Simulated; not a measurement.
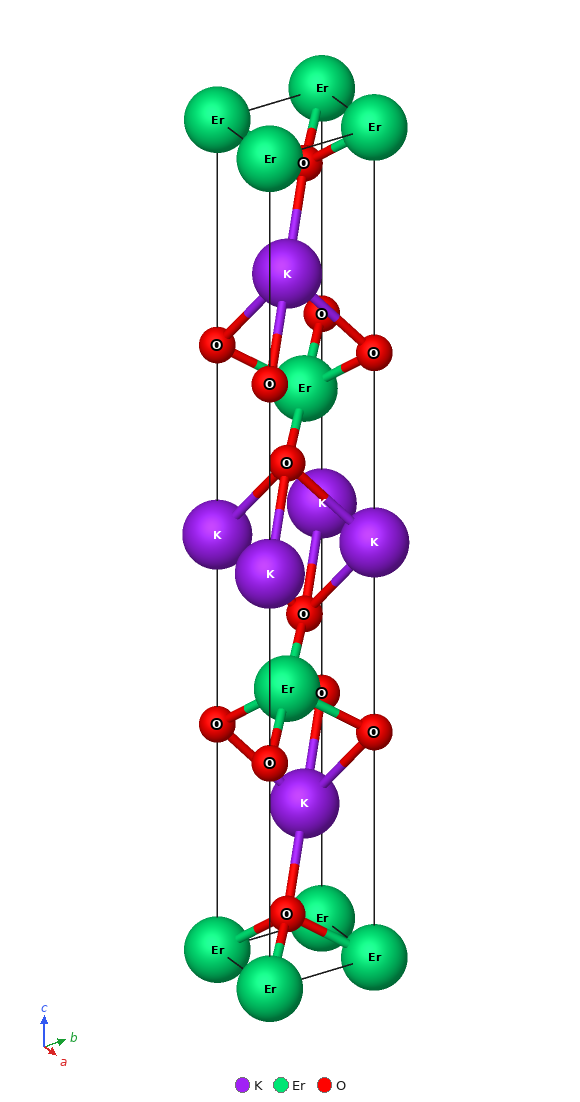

Drawn in the ball-and-stick manner and seen slightly off an axis. The parallelepiped is the conventional unit cell.

Treated as bonds: Er–O up to 2.87 Å, K–O up to 3.47 Å (cut-off distances).

What is the formula unit?

KErO2. The cell holds 3 K, 3 Er, 6 O, counting shared atoms by their share.

Give the crystal system and centring.

Rhombohedral (trigonal R) lattice; the crystal system is trigonal.

Which space group does it belong to?

R-3m (No. 166), with K on 3b, Er on 3a and O on 6c.

Which textbook structure type do you recognise?

Α-NaFeO₂ type.

Does the bonding give isolated units, chains, sheets or a framework?

With all bonds counted the structure is a three-dimensional framework. Leaving out the bonds to K, what remains is ErO2 layers parallel to (001).

The initial geometry was a structure type known for this compound. Earlier steps of the study may have refined or changed the cell and positions. A calculation with the program used it as input.

The run behind this (4 atoms in its input, 3 SCF iterations) took 43 s of wall time on 4 threads (processor not recorded). The program was a development build.
